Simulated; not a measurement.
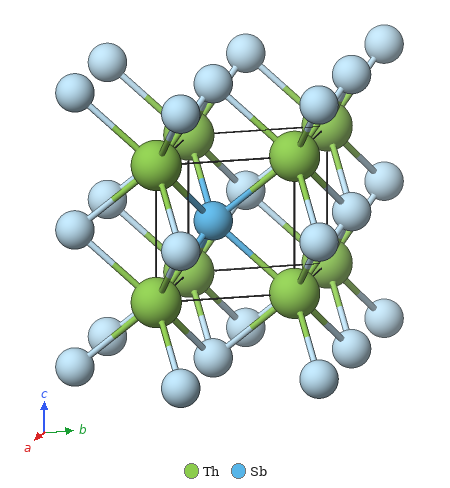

View slightly off an axis, drawn as a ball-and-stick model. Lines trace the edges of the conventional unit cell. Every bond is drawn to its end, so some atoms lie outside the box, in fainter colours. Cell: a = 4.27 Å, b = 4.27 Å, c = 4.14 Å, α = 90.00°, β = 90.00°, γ = 120.00°.

Its origin is a structure type filled with these elements by a generator (whether the compound takes this form wasn't checked). Earlier steps of the study may have refined or changed the cell and positions. It went into a calculation with the program.

> Caption:

Composition: ThSb. It is primitive hexagonal, space group P-6m2 (No. 187). Prototype: tungsten carbide (WC) type. Cell content 1 Th, 1 Sb; Z = 1. Each Th atom is coordinated by six Sb in a trigonal prismatic arrangement at about 3.2 Å. Around each Sb lie six Th in a trigonal prismatic arrangement at about 3.2 Å. The bonds build a three-dimensional framework.

The calculation used an electronic-structure code, DFT r2SCAN, scalar-relativistic, plane waves, PAW, with a 500 eV plane-wave basis, Brillouin-zone sampling on a 10×10×8 mesh, Gaussian smearing of 0.05 eV, no spin polarisation.

> Metal or not?

No gap: in this calculation bands cross the Fermi level.

> List the Bader charges.

Th +1.50 e; Sb -1.50 e.

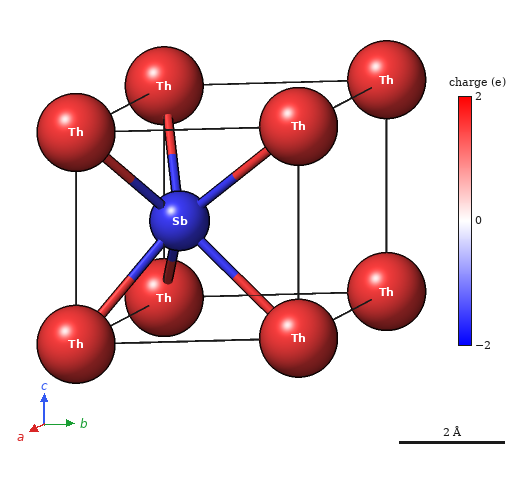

The atoms coloured by those charges. The run's cell of 2 atoms is drawn.

> Do the forces and the stress vanish for this geometry?

Yes. All forces vanish to within 0.01 eV/Å. The pressure is 0.0 GPa, close to zero.

Timing: a run of the r2SCAN single point behind this (2 atoms in its input) took 43 s of wall time on 2 threads of Arm Neoverse V2, with a peak memory of 0.6 GiB. Command: `dft run input.yaml --threads 2 --pin off --max-ram 3072MiB --backend cpu --events-out ev --progress --plain --runs-dir out`. The host was shared, so the time is rough. The program was a development build.
